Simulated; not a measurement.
Molecular dynamics, with input and output: CH10O6 (part 2 of 2)

The same run, continued: CH10O6 (disordered cell, 17 atoms in the cell); DFT LDA, scalar-relativistic, plane waves, PAW, no spin polarisation; cutoff 420 eV, 1×1×1 k-mesh, Fermi–Dirac smearing of 0.02 eV. It belongs to a series of runs on one base structure; here: dynamics from the start.

Geometry of the input (Å; fractional positions):
```
6.1963  0.0000  0.0000
0.0000  6.1963  0.0000
0.0000  0.0000  6.1963
O  0.3721  0.0682  1.0092
H  0.4909  0.1534  0.9257
H  0.2398  0.1471  0.9778
O  0.6589  0.5893  0.5380
H  0.5699  0.7207  0.5310
H  0.5794  0.4835  0.4440
O  0.6665  0.2745  0.8193
H  0.6458  0.4133  0.7350
H  0.7385  0.1795  0.7172
O  0.3823  0.2800  0.3981
H  0.3471  0.1585  0.4955
H  0.3815  0.2016  0.2560
O  0.2494  0.7042  0.8647
C  0.2197  0.7225  0.6576
O  0.2741  0.8807  0.5516
H  0.3119  0.8489  0.9248
H  0.1611  0.5701  0.5769
```

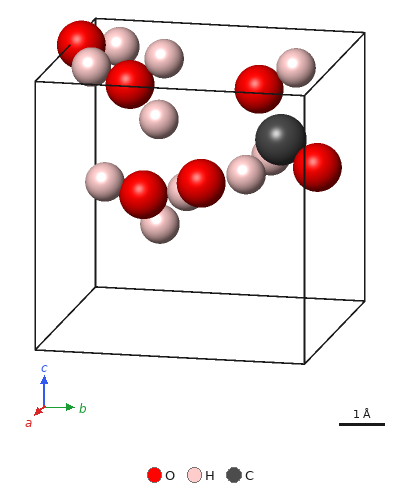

**Figure 1.** The geometry at step 164 of the log (spheres-only view of the cell of the calculation, seen slightly off an axis).

```
SCF converged after 9 iterations
Free energy (F): -3728.625806 eV
Harris-Foulkes:  -3728.625806 eV  (|F-HF|=4.64e-9)
Internal energy: -3728.625806 eV  (E = F + TS)
E sigma→0 (E₀):  -3728.625806 eV
Fermi energy:    -1.124396 eV
--- Per-component energies (eV) ---
  E_band       = -532.480051
  E_kinetic    = 1262.088263
  E_local      = -4501.513746  (includes V_loc(G=0)·N_el)
  E_nonlocal   = 346.506927
  E_hartree    = 1658.139111
  E_xc         = -558.525563
  E_vxc        = -717.776049  (∫ρ·V_xc dr)
  E_paw        = -982.510406  (= ΣΔE_a)
  E_vpaw       = -238.066566  (= ΣTr[D̂ρ^β])
  E_aug_tail   = 0.003320  (compensation charges beyond the density's cutoff)
  E_ewald      = -953.458073
  E_core_change = 0.644361  (= ΣΔE_core)
  E_smearing   = -0.000000  (= −TS)
  E_closure    = -0.000000  (closes the sum)
  Σ components = -3728.625806   (vs F -3728.625806, Δ=0.00e0)
--- Forces (eV/Å), atoms counted from 1 ---
  atom   1  O      3.25814812    -2.07867027     3.04826057
  atom   2  H     -2.63929984    -0.12560984    -0.49617727
  atom   3  H     -0.66933776     2.81461521    -2.71833115
  atom   4  O     -1.56586828    -1.20172167    -0.10339259
  atom   5  H      0.06508044     0.58105740     0.14485502
  atom   6  H      0.94744597     0.65255711     0.23941785
  atom   7  O     -0.57605655    -2.02407819     1.97400126
  atom   8  H      0.76082566     1.43504026    -1.66468380
  atom   9  H      0.01033683     0.58834790    -0.33231685
  atom  10  O     -0.29909327     0.39849537     0.50901401
  atom  11  H     -0.80160043    -0.62136654     0.51438039
  atom  12  H      1.11407649     0.00860952    -1.38426402
  atom  13  O     -1.83643376    -2.17156616    -2.84341653
  atom  14  C      2.57852604     4.06956088    -1.39239151
  atom  15  O     -2.57639696    -3.29912067     2.87127841
  atom  16  H      2.06580181     1.56088847     1.43583782
  atom  17  H      0.16377942    -0.58686806     0.19794925
  max |Σ_I F_I| component: 1.71e-4 eV/Å
--- MD trajectory: 300 steps, t = 0.0 → 225.0 fs ---
  final state: T = 552.6 K   F+E_penalty+E_count = -3728.62580566 eV   E_kin = 1.214404 eV
```

**Trajectory as extended XYZ (Å, eV, eV/Å), 12 of the 301 frames kept, from step=0 to step=300**
```
17
Lattice="6.1963 0.0000 0.0000 0.0000 6.1963 0.0000 0.0000 0.0000 6.1963" Properties=species:S:1:pos:R:3:forces:R:3 step=0 time_fs=0.0 energy=-3730.96540 temperature=658.8
O     2.3058    0.4226    6.2533   -0.0856   0.1566   0.1843
H     3.0417    0.9506    5.7358    0.1035   0.0376  -0.0620
H     1.4857    0.9112    6.0586   -0.1226   0.0350  -0.0667
O     4.0827    3.6516    3.3337   -0.2815  -0.1634  -0.1278
H     3.5314    4.4656    3.2900    0.1216  -0.1989  -0.0101
H     3.5900    2.9960    2.7510   -0.1533   0.0045   0.2286
O     4.1298    1.7006    5.0766    0.0201  -0.0979  -0.0113
H     4.0015    2.5606    4.5544    0.0583   0.1274  -0.0524
H     4.5762    1.1123    4.4442    0.0015  -0.0003  -0.0287
O     2.3685    1.7349    2.4666    0.0814  -0.3316  -0.3565
H     2.1508    0.9823    3.0702    0.0755   0.0997   0.0565
H     2.3637    1.2494    1.5861    0.1459   0.2993   0.2693
O     1.5452    4.3634    5.3581   -0.4070  -0.1806  -0.4583
C     1.3611    4.4766    4.0744    0.8359  -0.0921   0.1613
O     1.6984    5.4569    3.4177   -0.2948  -0.0688   0.0580
H     1.9325    5.2599    5.7305    0.0349   0.0809   0.0388
H     0.9983    3.5327    3.5748   -0.1337   0.2927   0.1771
17
Lattice="6.1963 0.0000 0.0000 0.0000 6.1963 0.0000 0.0000 0.0000 6.1963" Properties=species:S:1:pos:R:3:forces:R:3 step=27 time_fs=20.2 energy=-3730.42258 temperature=568.2
O     2.3092    0.4401    6.3366   -0.6588   1.2800  -1.1103
H     3.1395    0.9885    6.0260   -0.5119  -0.4591  -0.3299
H     1.5810    0.9044    5.7753    1.3709  -0.9778   1.2156
O     4.0835    3.5916    3.2653    0.5671   2.4060   0.1925
H     3.8302    4.5070    2.9014    0.4251  -1.8292   0.7170
H     3.4747    2.9341    2.8798   -1.0194  -0.9221  -0.6650
O     4.2196    1.6837    5.2022    1.1899  -1.9937   0.1275
H     4.3820    2.4845    4.6715   -0.1314   0.8685  -0.6375
H     4.8787    0.9785    4.9100   -0.9949   1.2632   0.3226
O     2.3817    1.7440    2.4953    0.5714  -0.7015  -0.9798
H     2.3697    0.9772    3.1135   -0.3171   0.1608   0.0683
H     2.4688    1.2444    1.5912   -0.5761   0.7500   1.0041
O     1.4765    4.2861    5.3477    0.6589   0.5807  -1.2494
C     1.3243    4.5121    4.0267   -0.1950  -0.7975   1.5159
O     1.4429    5.5844    3.4738    0.1987  -0.2389   0.1507
H     1.9939    5.0723    5.7825   -0.7205  -0.0657  -0.3072
H     1.0190    3.5310    3.5276    0.1430   0.6764  -0.0352
17
Lattice="6.1963 0.0000 0.0000 0.0000 6.1963 0.0000 0.0000 0.0000 6.1963" Properties=species:S:1:pos:R:3:forces:R:3 step=55 time_fs=41.2 energy=-3729.75886 temperature=475.5
O     2.3040    0.3808    6.3091    0.1010   0.6289  -2.0194
H     3.1775    0.6582    5.6975   -1.4577   0.0322   1.6187
H     1.5410    0.7221    5.7409    1.1917  -0.2354   0.7294
O     4.0915    3.6339    3.2505    0.4322  -0.1387   0.6001
H     4.3272    4.4918    2.9125    0.8352   1.1300   0.0197
H     3.2510    3.5174    2.8035   -0.9629  -1.2154  -0.4098
O     4.3507    1.7723    5.3644    0.1463  -0.4330  -0.6214
H     4.0954    2.2967    4.5543    0.2093   0.2155   0.1435
H     5.2746    1.4920    5.1679   -0.6523   0.1366   0.1093
O     2.4203    1.8298    2.6466   -1.4742  -0.9828  -1.6703
H     2.0022    1.2786    3.3418    0.1570  -0.1884  -0.1738
H     2.0381    1.3671    1.7868    1.3235   0.8926   1.5194
O     1.5024    4.2523    5.2812   -0.2639   0.8245   0.8745
C     1.3727    4.5146    4.0039    0.2209  -0.1641   1.3484
O     1.4523    5.6102    3.4887   -0.3620  -0.0879  -0.1441
H     1.6524    5.1119    5.8762    0.5964  -0.6443  -0.9069
H     1.2019    3.5086    3.5497   -0.0407   0.2295  -1.0174
17
Lattice="6.1963 0.0000 0.0000 0.0000 6.1963 0.0000 0.0000 0.0000 6.1963" Properties=species:S:1:pos:R:3:forces:R:3 step=82 time_fs=61.5 energy=-3729.85625 temperature=507.4
O     2.2257    0.2912    6.2759    3.0296   0.0380   2.1711
H     2.9661    0.9677    6.0712    0.5250  -1.0601   0.0579
H     1.6214    0.6431    5.6918   -3.0740   1.1345  -2.4671
O     4.1828    3.5547    3.3748    0.0169   0.4008  -0.9553
H     4.7008    4.1294    2.7925    0.6830   0.5430   0.4297
H     3.6167    3.1638    2.6741   -0.6127  -0.7889   0.6236
O     4.3355    1.8718    5.3690    0.3645  -0.4770   0.6601
H     4.1372    2.2865    4.5053   -0.0294   0.5015  -0.4418
H     5.3168    1.9283    5.4106   -0.7134  -0.1078   0.1718
O     2.3975    1.8436    2.7395   -0.2351  -0.1010  -3.1951
H     2.0267    1.0421    3.1303   -0.2277  -1.1017   0.8384
H     2.3144    1.5367    1.7433    0.1963   0.6325   1.9609
O     1.5705    4.1294    5.2000    0.7383  -0.3663   2.7444
C     1.4620    4.4377    3.9993   -1.0219   1.2992  -4.0162
O     1.5399    5.5732    3.5114   -0.0026  -0.8010   0.6700
H     1.9300    4.9698    5.6305    0.2202   0.3205   0.8853
H     1.1908    3.5638    3.3583    0.1431  -0.0662  -0.1379
17
Lattice="6.1963 0.0000 0.0000 0.0000 6.1963 0.0000 0.0000 0.0000 6.1963" Properties=species:S:1:pos:R:3:forces:R:3 step=109 time_fs=81.8 energy=-3730.12429 temperature=725.7
O     2.2772    0.2944    6.2342    0.6458  -0.8779   1.6132
H     3.1568    0.6193    5.9634    1.0460   0.6815   0.0063
H     1.8447    0.4035    5.4068   -1.5274   0.4890  -1.9082
O     4.1254    3.4843    3.5444    0.8776   1.6320  -0.3470
H     4.2361    4.1332    2.8194    0.0261  -0.1385   0.5521
H     3.5797    2.7578    3.1873   -1.0281  -0.9448  -0.5640
O     4.3706    1.9231    5.4365   -2.1038  -0.9656  -1.4511
H     4.1880    2.7231    4.8362    0.8018  -0.3315   0.7938
H     4.9693    2.0896    6.1261    1.5312   0.7938   1.3856
O     2.3789    1.8301    2.8274    0.4824   1.8067  -2.0928
H     2.3508    0.9527    3.1741   -0.4567  -2.2415   0.9171
H     2.5023    1.6824    1.8468   -0.4076  -0.0491   0.5782
O     1.5317    4.0851    5.1820    0.3252   0.0464  -0.2697
C     1.4272    4.4406    3.9326    0.2641   1.0785  -1.0468
O     1.5734    5.6167    3.5463   -0.1460  -1.6033   0.5273
H     1.9649    4.8841    5.6450   -0.2688  -0.0300   0.4825
H     1.2424    3.5744    3.1988   -0.0618   0.6544   0.8234
17
Lattice="6.1963 0.0000 0.0000 0.0000 6.1963 0.0000 0.0000 0.0000 6.1963" Properties=species:S:1:pos:R:3:forces:R:3 step=136 time_fs=102.0 energy=-3729.71414 temperature=596.9
O     2.2044    0.2625    6.1003   -0.9673   0.9841  -1.0040
H     2.9541    0.8954    5.9534    1.0269  -0.1064   0.1913
H     1.6386    0.6315    5.3484    0.3022  -0.8411   0.9716
O     3.9737    3.3711    3.6303   -0.0954  -1.7254   1.0060
H     3.7229    4.1273    3.1221   -0.3903   1.0808  -0.6145
H     3.2287    2.6141    3.5261    1.0868   1.0750  -0.6592
O     4.4731    1.8956    5.6248    0.1903   1.9713   0.7699
H     4.4939    2.8362    5.1407   -0.3859  -1.9273   0.2203
H     4.7308    2.1197    6.5614   -0.2346  -0.3886  -0.9054
O     2.3765    1.6329    2.8147    0.0986   3.0058  -1.0696
H     2.2142    0.7259    3.0687   -0.5034  -1.5964   0.0870
H     1.9767    1.8371    1.9350    0.4093  -0.5413   0.5583
O     1.5266    4.1246    5.1234   -0.6321  -0.0112  -1.4097
C     1.3893    4.5274    3.8667    1.8525   0.7937   0.5045
O     1.8097    5.6621    3.5522   -1.5628  -2.9851  -0.0255
H     1.9961    4.9102    5.5976   -0.1826   0.2289   0.0476
H     1.0720    3.7243    3.0761   -0.0121   0.9832   1.3314
17
Lattice="6.1963 0.0000 0.0000 0.0000 6.1963 0.0000 0.0000 0.0000 6.1963" Properties=species:S:1:pos:R:3:forces:R:3 step=164 time_fs=123.0 energy=-3729.08426 temperature=632.2
O     2.0951    0.1444    6.0836   -0.7801   2.1011   0.2649
H     2.9572    0.5689    5.8011   -0.1924  -0.2263   0.3506
H     1.4054    0.8732    5.9230    0.9716  -1.2785   0.1375
O     3.9705    3.3199    3.4997   -1.2166   1.1014   0.2735
H     3.7234    4.2982    3.6939    0.2531  -2.0321  -0.4952
H     3.1230    2.7980    3.0859    1.4337   0.3342   0.8679
O     4.6957    1.8482    5.8731   -1.9637   2.5315  -2.2089
H     4.2427    2.4102    4.9891    1.5920  -1.4311   1.7062
H     4.6510    2.6221    6.4997    0.1097  -1.0202  -0.1892
O     2.2574    1.6106    2.7444   -0.5168   6.2735  -2.1672
H     2.3060    0.7339    3.0043   -0.3440  -3.9263   0.4925
H     1.7071    1.8646    1.9505    0.7066  -1.2196   1.1183
O     1.6187    4.1262    5.1606   -1.2916  -0.7137  -0.1611
C     1.3976    4.5787    3.9669   -0.1635   1.2229  -0.8314
O     2.0173    5.5556    3.5256   -0.6941  -1.9838   0.1756
H     1.7159    4.9964    5.7221    1.0782   0.3707   0.0148
H     0.5025    4.1481    3.3656    1.0180  -0.1033   0.6512
17
Lattice="6.1963 0.0000 0.0000 0.0000 6.1963 0.0000 0.0000 0.0000 6.1963" Properties=species:S:1:pos:R:3:forces:R:3 step=191 time_fs=143.2 energy=-3729.04196 temperature=716.1
O     2.1000    0.0875    6.2446    0.4549   1.7356  -0.7948
H     2.9128    0.6573    6.0327   -0.3880  -0.6258   0.4440
H     1.4127    0.5176    5.6555    0.5780  -0.5190   0.7971
O     4.2728    3.1473    3.5195   -2.6738   1.0027  -0.8606
H     3.5352    3.9048    3.6417    2.1379  -1.6437  -0.1165
H     3.6700    2.5231    2.9201    0.8463   0.8387   1.3015
O     4.8042    1.7638    5.9524    1.2050  -1.6901  -3.3569
H     5.0323    1.9784    4.9354   -0.9484  -0.5427   2.2141
H     4.5292    2.6301    6.1541   -0.8107   2.1920   0.9805
O     2.1789    1.7924    2.7163    0.4163   4.0727  -0.8389
H     2.2012    0.9231    3.0234   -0.4210  -3.3894   0.1962
H     1.6449    2.0074    1.9297    0.0551  -0.9776   0.2718
O     1.6551    4.1081    5.2031   -1.2565  -1.3939   1.5301
C     1.3265    4.6588    4.0995    2.7992  -0.6323  -0.5246
O     2.1391    5.3115    3.4784    0.1398   1.4191  -0.5721
H     2.1452    4.7823    5.7588    0.5015   0.8059   0.2200
H     0.4619    4.2870    3.6528   -2.6356  -0.6522  -0.8911
17
Lattice="6.1963 0.0000 0.0000 0.0000 6.1963 0.0000 0.0000 0.0000 6.1963" Properties=species:S:1:pos:R:3:forces:R:3 step=218 time_fs=163.5 energy=-3728.87596 temperature=674.9
O     2.3295    0.1981    6.4222    1.8564   0.0810   0.3694
H     3.2419    0.6290    6.2561   -0.8758  -0.3809   0.1339
H     1.8604    0.3115    5.5927   -0.3979   0.4991  -0.5779
O     4.6011    3.1132    3.5291   -0.8182  -0.1683   0.4739
H     3.6787    3.2902    3.8492    0.4089   0.5541   0.0439
H     4.3006    2.4495    2.8883    0.2185  -0.2617  -0.7952
O     4.8723    1.7339    5.8700   -1.6511   0.5912  -0.1452
H     4.8725    1.6920    4.8797    0.3548   0.2453   0.2750
H     4.2504    2.5225    5.9529    0.9784  -0.9152   0.2035
O     2.1529    1.9635    2.6933    0.7650   3.9662   1.9087
H     2.4203    1.1082    2.5548    0.2627  -3.8966  -1.0609
H     1.3651    2.2391    2.2543   -0.9607  -0.2648  -0.9584
O     1.6334    4.1037    5.3465    0.0032   0.4464  -1.8171
C     1.4335    4.6135    4.0584   -1.0653   0.4583   3.0026
O     2.2371    5.2392    3.4306    0.2263  -0.2719  -0.0422
H     2.2709    4.6948    5.8820   -0.2227   0.0499  -0.4999
H     0.2922    4.6226    3.8978    0.9175  -0.7320  -0.5142
17
Lattice="6.1963 0.0000 0.0000 0.0000 6.1963 0.0000 0.0000 0.0000 6.1963" Properties=species:S:1:pos:R:3:forces:R:3 step=245 time_fs=183.8 energy=-3729.09519 temperature=719.2
O     2.6962    0.2339    6.5676    2.6033   0.5046   1.2301
H     3.5889    0.8918    6.4788   -1.9896  -1.6361  -0.5810
H     2.1010    0.5902    5.9241   -0.8488   0.7539  -1.0192
O     4.8434    2.9995    3.4754    1.5328  -0.8260   0.0617
H     4.1363    3.6202    3.4746   -1.8193   1.5132   0.5454
H     4.7556    2.6876    2.5662    0.0845  -0.6618  -0.2700
O     4.7229    1.6878    5.8978    0.5893   1.9294   1.9652
H     4.8940    1.9590    4.9685   -0.3571   0.1614  -0.5520
H     4.8732    2.5534    6.4343   -0.2478  -1.8480  -1.3377
O     2.0900    2.0894    2.7002    4.9721  -1.1223  -0.2009
H     2.1318    1.2728    2.1834   -0.6120  -0.4629  -0.4128
H     1.2913    2.4725    2.8351   -4.1986   1.3793   0.2321
O     1.5548    4.1750    5.3908    0.5423   0.5265   1.0350
C     1.4073    4.5441    4.1444   -0.2636  -0.3453  -0.8710
O     2.2156    5.1702    3.4700   -1.2458  -0.8194   0.8953
H     2.2703    4.7257    5.8811   -0.2762   0.0193  -0.4009
H     0.3404    4.0713    3.8491    1.5349   0.9342  -0.3194
17
Lattice="6.1963 0.0000 0.0000 0.0000 6.1963 0.0000 0.0000 0.0000 6.1963" Properties=species:S:1:pos:R:3:forces:R:3 step=273 time_fs=204.8 energy=-3728.85188 temperature=602.5
O     2.7777    0.1390    6.7571    1.3926   0.1872  -0.2853
H     3.7637    0.5436    6.5360   -2.9294  -0.3828   0.0431
H     2.1394    0.7833    6.3755    0.6943  -0.2426  -0.1600
O     5.0223    3.1278    3.3457   -1.7185  -2.3277  -0.7592
H     4.2369    3.6459    3.0925   -0.2800   1.2851   0.2962
H     4.5770    2.2740    2.9789    1.1470   0.8397   0.7053
O     4.4902    1.7300    5.9456   -0.2235  -0.5210  -0.4470
H     4.4724    2.2104    5.1007   -0.0241   0.2205  -0.7175
H     5.1016    2.2068    6.4816    1.0655   0.8451   0.9552
O     1.9819    2.0572    2.7910   -0.3182   0.4846   0.7391
H     1.8455    1.4638    2.0257   -0.0316  -0.4648   0.5367
H     1.2447    2.0036    3.4665    0.8959  -0.3513  -1.3366
O     1.5225    4.2409    5.3860   -0.0816  -0.9470   3.3543
C     1.3853    4.4601    4.1638    1.9850   1.7129  -3.9303
O     2.2151    5.1655    3.5393   -2.1700  -1.5387   0.7675
H     2.2816    4.8066    5.6908    0.3865   0.6209   0.8279
H     0.4957    3.8859    3.7837    0.2100   0.5798  -0.5894
17
Lattice="6.1963 0.0000 0.0000 0.0000 6.1963 0.0000 0.0000 0.0000 6.1963" Properties=species:S:1:pos:R:3:forces:R:3 step=300 time_fs=225.0 energy=-3728.62581 temperature=552.6
O     2.7227   -0.0547    6.7230    3.2581  -2.0787   3.0483
H     3.7540    0.0759    6.7424   -2.6393  -0.1256  -0.4962
H     2.4158    0.4965    6.0667   -0.6693   2.8146  -2.7183
O     5.0601    3.2075    3.2935   -1.5659  -1.2017  -0.1034
H     4.3590    3.8475    3.0560    0.0651   0.5811   0.1449
H     4.5081    2.3823    3.1134    0.9474   0.6526   0.2394
O     4.5696    1.9551    5.9432   -0.5761  -2.0241   1.9740
H     4.7211    2.5795    5.2600    0.7608   1.4350  -1.6647
H     5.4082    1.6656    6.3466    0.0103   0.5883  -0.3323
O     1.7943    1.8535    2.7969   -0.2991   0.3985   0.5090
H     2.4552    1.3448    2.2725   -0.8016  -0.6214   0.5144
H     1.3738    1.3332    3.5391    1.1141   0.0086  -1.3843
O     1.3420    4.3310    5.4569   -1.8364  -2.1716  -2.8434
C     1.4341    4.4193    4.1321    2.5785   4.0696  -1.3924
O     2.2013    5.2691    3.5086   -2.5764  -3.2991   2.8713
H     1.8406    5.0111    5.8891    2.0658   1.5609   1.4358
H     0.6775    3.8613    3.5486    0.1638  -0.5869   0.1979
```

**Key numbers**

| quantity | value |
| --- | --- |
| outcome | finished |
| mean temperature over the second half | 743 K |
| trajectory | 300 steps, 225 fs |
| ensemble | nvt_langevin |
| temperature in the input | 700.0 K |
| time step | 0.75 fs |
| electrons treated | 50 |
| potential energy (free energy of the electrons) (last step) | −3728.6258 eV |
| Fermi energy (last step) | −1.124 eV |
| largest force (length of the vector) (last step) | 5.076 eV/Å |
| wall time | 2.4 min |
| peak memory | 0.38 GiB |

**Notes**

The k-point mesh may be coarse for a cell of this size, so the results may not be converged. So short a trajectory is not equilibrated. The logged temperature at the start can lie below the typed one, since it is counted over all degrees of freedom.

Hardware: one thread of Intel Xeon Platinum 8488C (Sapphire Rapids). The host was shared with other jobs. The program was a development build.
